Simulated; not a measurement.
```xyz
6
Lattice="-0.0056 0.0000 6.5721 0.0000 -3.8804 0.0000 6.7401 0.0000 -0.0052" Properties=species:S:1:pos:R:3 pbc="T T T"
Zr    3.3701   -1.9402   -0.0026
Hf    0.0000    0.0000    0.0000
Te    1.1072   -1.9402    4.7704
Te    4.5022    0.0000    4.7574
Te    5.6273   -1.9402    1.7966
Te    2.2323    0.0000    1.8095
```

Space group P2/m; a structure generated by program, which may or may not match a known phase; changed on purpose from its base cell (volume × 0.88, shape and atoms relaxed); computed pressure about 3 GPa in this cell.

Method: DFT PBE, scalar-relativistic, plane waves, PAW.

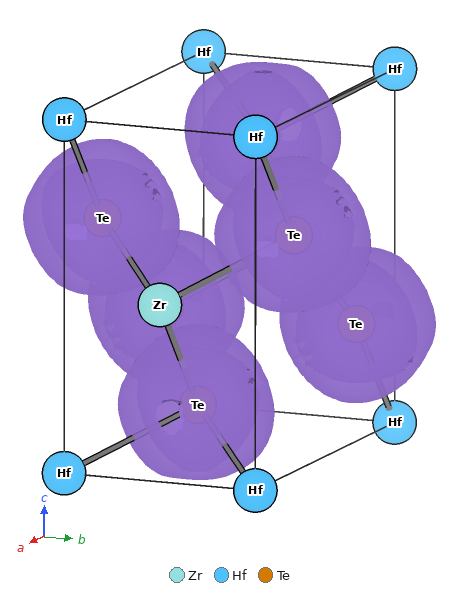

HfZrTe4. Isosurface of the ELF at 0.6 (purple), seen slightly off an axis. Only the valence region is drawn (cores and ρ < 0.01 e/Å³ removed). Sticks mark near contacts.

In a PAW calculation such maps are meaningful between the atoms, not at the nuclei.

### Where are the electrons localised?

The ELF exceeds this value in four regions wrapped around Te (the valence shell of each), counted in one cell of 6 atoms. Regions shared between cells count once. Profiles from the grid: Hf–Te (2.87 Å): the ELF peaks at about 0.70 in the valence shell of Te, 1.3 Å from its nucleus, and is about 0.55 at the midpoint. Zr–Te (2.89 Å): the ELF peaks at about 0.65 in the valence shell of Te, 1.3 Å from its nucleus, and is about 0.50 at the midpoint.

Time and hardware: the PBE fixed-volume relaxation behind this (6 atoms in its input) took 2 min of wall time on 4 threads of Arm Neoverse V2, with a peak memory of 1.2 GiB. The command was `dft run input.yaml --threads 4 --pin off --max-ram 8192MiB --backend cpu --events-out ev --progress --plain --runs-dir out`. The host was shared with other jobs. The program was a development build.
